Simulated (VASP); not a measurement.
```xyz
2
Lattice="-2.7266 2.6406 0.0362 -0.0010 -2.6053 2.7779 2.7975 2.7114 0.1052" Properties=species:S:1:pos:R:3 pbc="T T T"
Lu   -0.0092   -2.5681    2.7717
P     0.1033    2.6909    0.0756
```

Space group P1; started from the rocksalt prototype, which need not be the ambient phase; changed on purpose from its base cell (strained and displaced); not relaxed (largest force 0.4 eV/Å).

Method: DFT, PBE, plane waves, PAW in VASP 6.6.1.

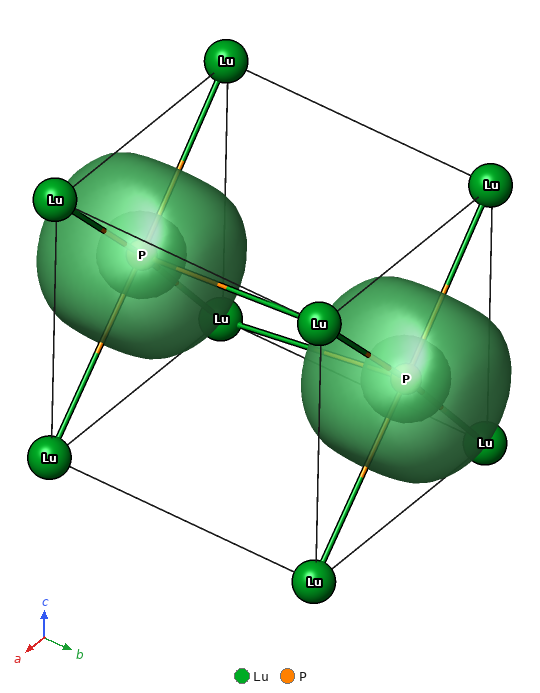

LuP. Isosurface of the ELF at 0.7 (green), seen at an oblique angle. Core shells and regions of very low density are left out. Sticks mark near contacts.

Where are the electrons localised?

At this value the surface marks out one region wrapped around P (its valence shell), counted in one cell of 2 atoms. Regions shared between cells count once.

Values along some short contacts:
Lu–P (2.66 Å): the ELF peaks at about 0.85 in the valence shell of P, 0.9 Å from its nucleus, and is about 0.45 at the midpoint. Lu–P (2.70 Å): the ELF peaks at about 0.85 in the valence shell of P, 0.9 Å from its nucleus, and is about 0.40 at the midpoint.

Timing: the PBE single point behind this (2 atoms in its input) needed 92 s of wall time on one MPI rank of Intel Xeon Platinum 8488C. The command was `mpirun -np 1 vasp_std`. The host was shared with other jobs, which can slow a run.
